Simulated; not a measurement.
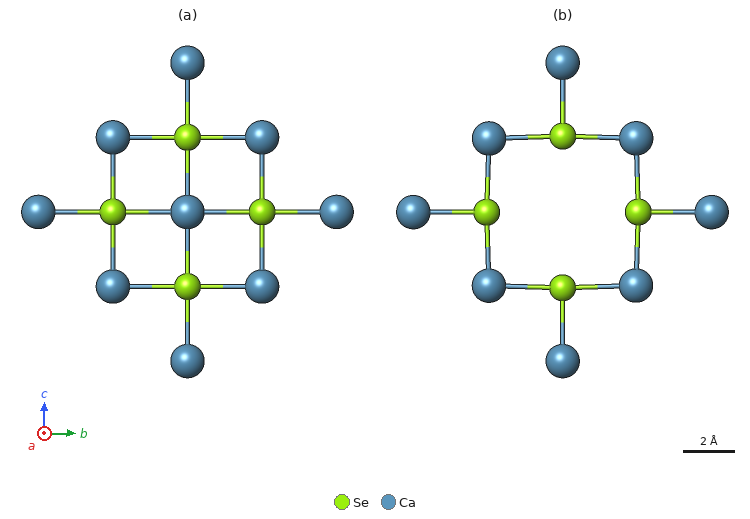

Left: perfect CaSe. Right: the same region with one point defect, after relaxing the atoms in a supercell of 64 sites. The picture is a ball-and-stick view of the atoms within 6.0 Å of one point, in a slice 5.0 Å thick across the line of sight, seen along the a axis.

Method: DFT, HSE06, PAW, plane waves. Settings: plane-wave cutoff 420 eV; k-point mesh 1 × 1 × 1; mesh shifted by (0.25, 0.25, 0.25); collinear spin. Fermi-Dirac smearing of 0.01 eV. A uniform background neutralises the charged cell. The axes drawn are those of the host's conventional cell.

Question: Which defect is it?

Answer: A calcium atom is taken out (a vacancy).

The charge state of the cell is −1.

Question: How does the lattice respond?

Answer: Around the empty Ca site the host had 6 Se at 2.93 Å; after relaxation the nearest atoms are 6 Se at 2.98 to 2.99 Å. Of the host's atoms, a calcium atom moves furthest from its site, by 0.06 Å.

Limits of the set-up: the cell is charged, on a uniform background, and energies carry no finite-size correction.

Run time: the HSE06 relaxation behind this (63 atoms in its input) took 2.3 min on one NVIDIA GB200 GPU, with 8 threads of Arm Neoverse V2. The machine was shared with other jobs. The program was a development build.
